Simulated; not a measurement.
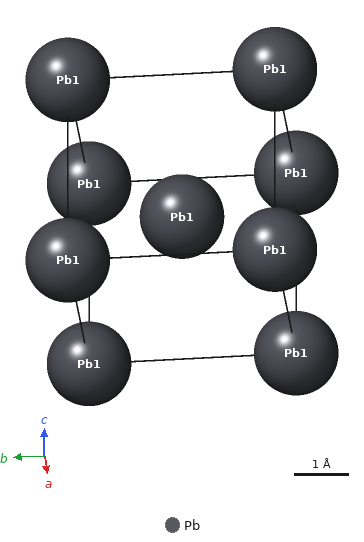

Fig. 1: The structure as given in the input (spheres-only view of the cell 2 times as large as that of the calculation, set on its symmetry axes, seen at an oblique angle; atoms are numbered from 1 in the order of the input).

## Pb: a changed input and its effect

System: Pb (Im-3m, 1 atom in the cell).
Method of the first run: DFT, RPBE, plane waves (420 eV) with PAW, scalar-relativistic, no spin polarisation.

Text and figures count atoms from 1; the logs count them from 0 in places.

## The input, the first run
```yaml
crystal:
  lattice:
    - [-1.9403235467, 1.9403235467, 1.9403235467]
    - [1.9403235467, -1.9403235467, 1.9403235467]
    - [1.9403235467, 1.9403235467, -1.9403235467]
  atoms:
    - { symbol: Pb, position: [0.0, 0.0, 0.0] }
hamiltonian:
  xc: rpbe
  pseudopotentials:
    kind: paw
    paw:
      Pb: "pseudopotentials/Pb.paw"
basis:
  ecutwfc: 420
  fft_grid_basis: typed
kpoints:
  mp_grid: { grid: [12, 12, 12], shift: [0, 0, 0] }
magnetization:
  spin_polarized: false
scf:
  occupations: { method: fermi_dirac, width: 0.1 }
  lower_state_search: "off"
output:
  stress: true
```

Hardware: 2 threads of an Arm (aarch64) CPU, shared host.

## Output, shortened to warnings, some set-up lines, iterations and results (the first run)
```
Basis set: ecut = 420 eV, 603 PW (Γ)
Symmetry: 48 space group operations
k-points: 72 of 1728
Initial density: superposition of atomic densities (neutral atoms: chi_scale 0, normalization atom), corrected by the library's trained network
[...]
SCF iter   1: F=—  HF=-11921.563911 eV  |F-HF|=—  |Δ(HF+E_count)|=         —  Δρ=2.05e-3  dr2=9.64e-4  ethr=1.77e-3  ⟨swp⟩=5.6  Hψ=5215  notcnv=0
SCF iter   2: F=—  HF=-11921.563183 eV  |F-HF|=—  |Δ(HF+E_count)|=   7.28e-4  Δρ=8.10e-4  dr2=1.43e-4  ethr=6.89e-6  ⟨swp⟩=2.2  Hψ=1802  notcnv=0
SCF iter   3: F=—  HF=-11921.563143 eV  |F-HF|=—  |Δ(HF+E_count)|=   3.97e-5  Δρ=1.60e-4  dr2=6.83e-6  ethr=1.02e-6  ⟨swp⟩=2.7  Hψ=1414  notcnv=0
SCF iter   4: F=—  HF=-11921.563143 eV  |F-HF|=—  |Δ(HF+E_count)|=   2.75e-7  Δρ=6.23e-5  dr2=4.79e-7  ethr=4.88e-8  ⟨swp⟩=2.0  Hψ=1283  notcnv=0
SCF iter   5: F=-11921.563143 eV  HF=-11921.563143 eV  |F-HF|=8.16e-9  |Δ(HF+E_count)|=   2.54e-7  Δρ=8.29e-6  dr2=2.69e-8  ethr=3.42e-9  ⟨swp⟩=3.0  Hψ=1334  notcnv=0
SCF iter   6: F=-11921.563143 eV  HF=-11921.563143 eV  |F-HF|=5.91e-10  |Δ(HF+E_count)|=   1.93e-9  Δρ=1.98e-6  dr2=1.81e-9  ethr=1.92e-10  ⟨swp⟩=1.9  Hψ=2578  notcnv=0
SCF 1 converged in 6 iterations: F = -11921.563143 eV  dr2 = 1.81e-9
SCF converged after 6 iterations
Free energy (F): -11921.563143 eV
Harris-Foulkes:  -11921.563143 eV  (|F-HF|=5.91e-10)
Internal energy: -11921.540912 eV  (E = F + TS)
E sigma→0 (E₀):  -11921.552028 eV
Entropy (-TS):   -0.022232 eV (-22.232 meV/atom)
Fermi energy:    11.663590 eV
--- Per-component energies (eV) ---
  E_band       = -28.364703
  E_kinetic    = 289.633529
  E_local      = -990.077665  (includes V_loc(G=0)·N_el)
  E_nonlocal   = 349.440437
  E_hartree    = 395.165398
  E_xc         = -221.342806
  E_vxc        = -132.554419  (∫ρ·V_xc dr)
  E_paw        = -10421.060750  (= ΣΔE_a)
  E_vpaw       = -335.136118  (= ΣTr[D̂ρ^β])
  E_aug_tail   = 0.000049  (compensation charges beyond the density's cutoff)
  E_ewald      = -1323.377180
  E_core_change = 0.078076  (= ΣΔE_core)
  E_smearing   = -0.022232  (= −TS)
  E_closure    = 0.000000  (closes the sum)
  Σ components = -11921.563143   (vs F -11921.563143, Δ=0.00e0)
--- Stress (GPa, compression-positive) ---
        6.031657      -0.000000       0.000000
       -0.000000       6.031657      -0.000000
        0.000000      -0.000000       6.031657
  P = ⅓ Tr σ = 6.0317 GPa (60.317 kbar)
```

For the second run the input was changed thus:
```diff
-    - [-1.9403235467, 1.9403235467, 1.9403235467]
-    - [1.9403235467, -1.9403235467, 1.9403235467]
-    - [1.9403235467, 1.9403235467, -1.9403235467]
+    - [-1.9974243551, 1.9974243551, 1.9974243551]
+    - [1.9974243551, -1.9974243551, 1.9974243551]
+    - [1.9974243551, 1.9974243551, -1.9974243551]
```

How does the second run compare with the first run?

With the same functional and potentials, the second run lies 61.4 meV per atom lower. The pressure goes from 6.03 to 1.71 GPa. The volume per atom goes from 29.22 to 31.88 Å³. The number of SCF iterations is the same. The plane waves at Γ go from 603 to 627.

## Output, shortened to warnings, some set-up lines, iterations and results (the second run)
```
Basis set: ecut = 420 eV, 627 PW (Γ)
Symmetry: 48 space group operations
k-points: 72 of 1728
Initial density: superposition of atomic densities (neutral atoms: chi_scale 0, normalization atom), corrected by the library's trained network
[...]
SCF iter   1: F=—  HF=-11921.625388 eV  |F-HF|=—  |Δ(HF+E_count)|=         —  Δρ=1.97e-3  dr2=1.05e-3  ethr=1.77e-3  ⟨swp⟩=5.5  Hψ=5100  notcnv=0
SCF iter   2: F=—  HF=-11921.624573 eV  |F-HF|=—  |Δ(HF+E_count)|=   8.15e-4  Δρ=7.38e-4  dr2=1.50e-4  ethr=7.50e-6  ⟨swp⟩=2.0  Hψ=1770  notcnv=0
SCF iter   3: F=—  HF=-11921.624533 eV  |F-HF|=—  |Δ(HF+E_count)|=   3.96e-5  Δρ=1.54e-4  dr2=8.10e-6  ethr=1.07e-6  ⟨swp⟩=2.7  Hψ=1422  notcnv=0
SCF iter   4: F=—  HF=-11921.624537 eV  |F-HF|=—  |Δ(HF+E_count)|=   3.49e-6  Δρ=7.36e-5  dr2=7.51e-7  ethr=5.78e-8  ⟨swp⟩=2.0  Hψ=1294  notcnv=0
SCF iter   5: F=-11921.624537 eV  HF=-11921.624537 eV  |F-HF|=9.50e-9  |Δ(HF+E_count)|=   1.15e-8  Δρ=7.53e-6  dr2=2.71e-8  ethr=5.36e-9  ⟨swp⟩=2.7  Hψ=1350  notcnv=0
SCF iter   6: F=-11921.624537 eV  HF=-11921.624537 eV  |F-HF|=5.51e-10  |Δ(HF+E_count)|=   2.55e-9  Δρ=1.86e-6  dr2=1.71e-9  ethr=1.94e-10  ⟨swp⟩=2.2  Hψ=2574  notcnv=0
SCF 1 converged in 6 iterations: F = -11921.624537 eV  dr2 = 1.71e-9
SCF converged after 6 iterations
Free energy (F): -11921.624537 eV
Harris-Foulkes:  -11921.624537 eV  (|F-HF|=5.51e-10)
Internal energy: -11921.601710 eV  (E = F + TS)
E sigma→0 (E₀):  -11921.613123 eV
Entropy (-TS):   -0.022827 eV (-22.827 meV/atom)
Fermi energy:    10.350969 eV
--- Per-component energies (eV) ---
  E_band       = -45.275076
  E_kinetic    = 288.326448
  E_local      = -1047.930843  (includes V_loc(G=0)·N_el)
  E_nonlocal   = 349.357407
  E_hartree    = 415.734306
  E_xc         = -220.838530
  E_vxc        = -131.817506  (∫ρ·V_xc dr)
  E_paw        = -10420.783115  (= ΣΔE_a)
  E_vpaw       = -334.677853  (= ΣTr[D̂ρ^β])
  E_aug_tail   = 0.000046  (compensation charges beyond the density's cutoff)
  E_ewald      = -1285.545506
  E_core_change = 0.078076  (= ΣΔE_core)
  E_smearing   = -0.022827  (= −TS)
  E_closure    = 0.000000  (closes the sum)
  Σ components = -11921.624537   (vs F -11921.624537, Δ=0.00e0)
--- Stress (GPa, compression-positive) ---
        1.706550       0.000000      -0.000000
        0.000000       1.706550       0.000000
        0.000000      -0.000000       1.706550
  P = ⅓ Tr σ = 1.7065 GPa (17.065 kbar)
```

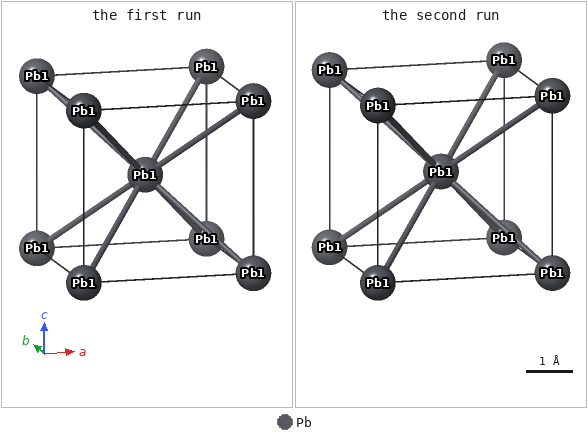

Fig. 2: The two input geometries at one scale (ball-and-stick view of the cell 2 times as large as that of the calculation, set on its symmetry axes, seen slightly off an axis). No atom moves by more than 0.005 Å relative to the cell. The drawn cell changes as follows: a = b = c 3.881 → 3.995 Å (+2.9 %); the volume changes by +9.1 %. Among the contacts that change: Pb1–Pb1 3.361 → 3.460 Å.

## The two runs side by side

| quantity | the first run | the second run |
| --- | --- | --- |
| outcome | converged | converged |
| free energy per atom (eV) | −11921.5631 | −11921.6245 |
| energy per atom, smearing taken to zero (eV) | −11921.5520 | −11921.6131 |
| pressure (GPa) | 6.03 | 1.71 |
| volume per atom (Å³) | 29.22 | 31.88 |
| SCF iterations | 6 | 6 |
| irreducible k-points | 72 | 72 |
| plane waves at Γ | 603 | 627 |
| wall time (shared host) | 0.82 s | 0.85 s |

For both runs: Spin–orbit coupling is left out, which matters for Pb. For the first run: The cell is under a pressure of 6.0 GPa at this level, so it is not at its volume of zero pressure.
